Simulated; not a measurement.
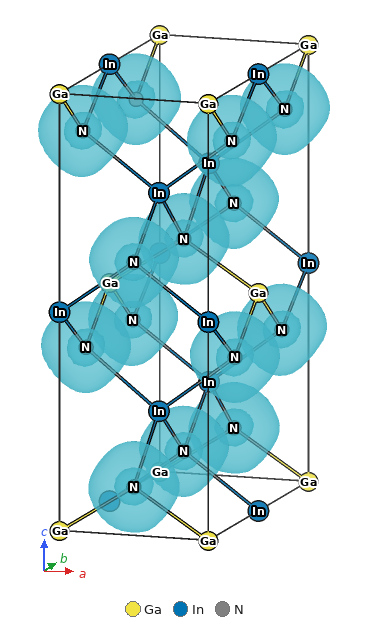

Figure 1: In3GaN4. Isosurface of the ELF at 0.65 (cyan), seen slightly off an axis. Only the valence region is drawn (cores and ρ < 0.01 e/Å³ removed). Sticks mark near contacts.

Space group Amm2; started from the ordered alloy on zincblende lattice prototype, which need not be the ambient phase.

Computed with DFT, r2SCAN, plane waves, PAW.

Core electrons are frozen (PAW), and the valence fields are smoothed inside the atomic spheres.

```
Ga In N
1.0
     3.44168    0.00000    0.00000
     0.00000    6.89814    0.00000
     0.00000    0.00000    9.77027
Ga In N
2 6 8
Direct
  0.00000 0.50000 0.49856
  0.00000 0.00000 0.99856
  0.50000 0.75023 0.25016
  0.50000 0.25023 0.75016
  0.50000 0.24977 0.25016
  0.50000 0.74977 0.75016
  0.00000 0.00000 0.49937
  0.00000 0.50000 0.99937
  0.50000 0.00000 0.11081
  0.50000 0.50000 0.61081
  0.00000 0.73439 0.38294
  0.00000 0.23439 0.88294
  0.00000 0.26561 0.38294
  0.00000 0.76561 0.88294
  0.50000 0.50000 0.12506
  0.50000 0.00000 0.62506
```

Where are the electrons localised?

Answer. The surface consists of eight regions wrapped around N (the valence shell of each), counted in one cell of 16 atoms. Regions shared between cells count once. Profiles from the grid: Ga–N (1.97 Å): the ELF peaks at about 0.85 in the valence shell of N, 0.7 Å from its nucleus, and is about 0.45 at the midpoint. In–N (2.11 Å): the ELF peaks at about 0.85 in the valence shell of N, 0.7 Å from its nucleus, and is about 0.25 at the midpoint; no localised pair shows between them.

The r2SCAN relaxation behind this (8 atoms in its input) took 44 s of wall time on 4 threads of Intel Xeon Platinum 8259CL (Skylake/Cascade Lake), with a peak memory of 0.8 GiB. The command was `dft run input.yaml --threads 4 --pin off --max-ram 6451MiB --backend cpu --events-out ev --progress --plain --runs-dir out`. The host was shared, so the time is rough. The program was a development build.
